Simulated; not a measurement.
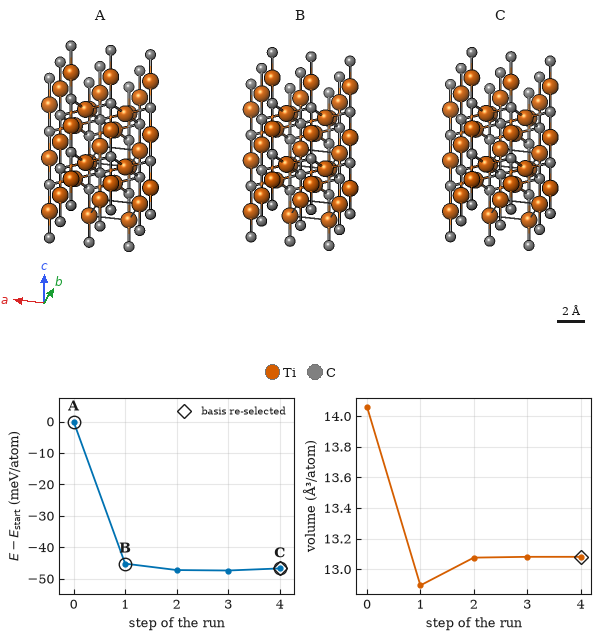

Frames of a relaxation of crystalline Ti2C (a generated structure, set up in P4/mmm) (coarse preliminary run), marked on the history of the run. The picture is a ball-and-stick view of the cell of the calculation, repeated 2 × 2 × 2 with one cell outlined, seen from a free direction.

Method: DFT PBE, scalar-relativistic, plane waves, PAW.

Input
```yaml
crystal:
  lattice:
    - [3.10137034, 0.0, 0.0]
    - [0.0, 3.10137034, 0.0]
    - [0.0, 0.0, 4.386]
  atoms:
    - { symbol: Ti, position: [0.0, 0.0, 0.0] }
    - { symbol: Ti, position: [0.5, 0.5, 0.5] }
    - { symbol: C, position: [0.0, 0.0, 0.5] }
basis:
  ecutwfc: 420
kpoints:
  mp_grid: { grid: [6, 6, 4] }
hamiltonian:
  xc: pbe
scf:
  occupations: { method: gaussian, width: 0.1 }
  lower_state_search: "off"
output:
  forces: true
  stress: true
  eigenvalues: true
relax:
  adjacent_minimum: "off"
  f_tol: 0.04
  max_steps: 70
  cell: { stress_tol: 0.4 }
```

Command:
```bash
dft run input.yaml --threads 1 --pin off --max-ram 2048MiB --backend cpu --events-out ev --progress --plain --runs-dir out
```

Describe the path.

Answer. Over 3 accepted moves (4 points after the start) the energy falls by 46.7 meV per atom. All forces vanish by symmetry, so only the cell relaxes. The pressure goes from −11.55 to 0.00 GPa. The SCF was repeated once at an unchanged geometry on a basis and grid sized afresh for the cell, which shifted the energy by 0.7 meV per atom at most. The atoms keep their places relative to the cell (all moves are under 0.005 Å). The volume changes by −7.0 %, with a = b 3.101 → 3.061 Å (−1.3 %), c 4.386 → 4.190 Å (−4.5 %). Some distances before and after: Ti1–C3 2.193 → 2.095 Å, Ti1–Ti2 3.101 → 3.012 Å, Ti1–Ti1 3.101 → 3.061 Å, Ti2–C3 2.193 → 2.164 Å. The space group stays P4/mmm (No. 123). Cost: 7 s on 1 thread of Arm Neoverse V2, with other jobs on the host, peak memory 0.32 GiB. Energy changes below include the shifts from bases selected anew. From step 0 to 1: volume −8.3 %, energy −45.2 meV per atom. From step 1 to 4: volume +1.4 %, energy −1.5 meV per atom.

```json
{"step": "0", "E − E(0), meV/atom": "0.00", "pressure, GPa": "-11.55", "volume, Å³/atom": "14.062", "note": ""}
{"step": "1", "E − E(0), meV/atom": "-45.19", "pressure, GPa": "2.63", "volume, Å³/atom": "12.895", "note": ""}
{"step": "2", "E − E(0), meV/atom": "-47.22", "pressure, GPa": "0.06", "volume, Å³/atom": "13.076", "note": ""}
{"step": "3", "E − E(0), meV/atom": "-47.37", "pressure, GPa": "0.04", "volume, Å³/atom": "13.081", "note": ""}
{"step": "4", "E − E(0), meV/atom": "-46.71", "pressure, GPa": "0.00", "volume, Å³/atom": "13.081", "note": "same geometry, new basis"}
```
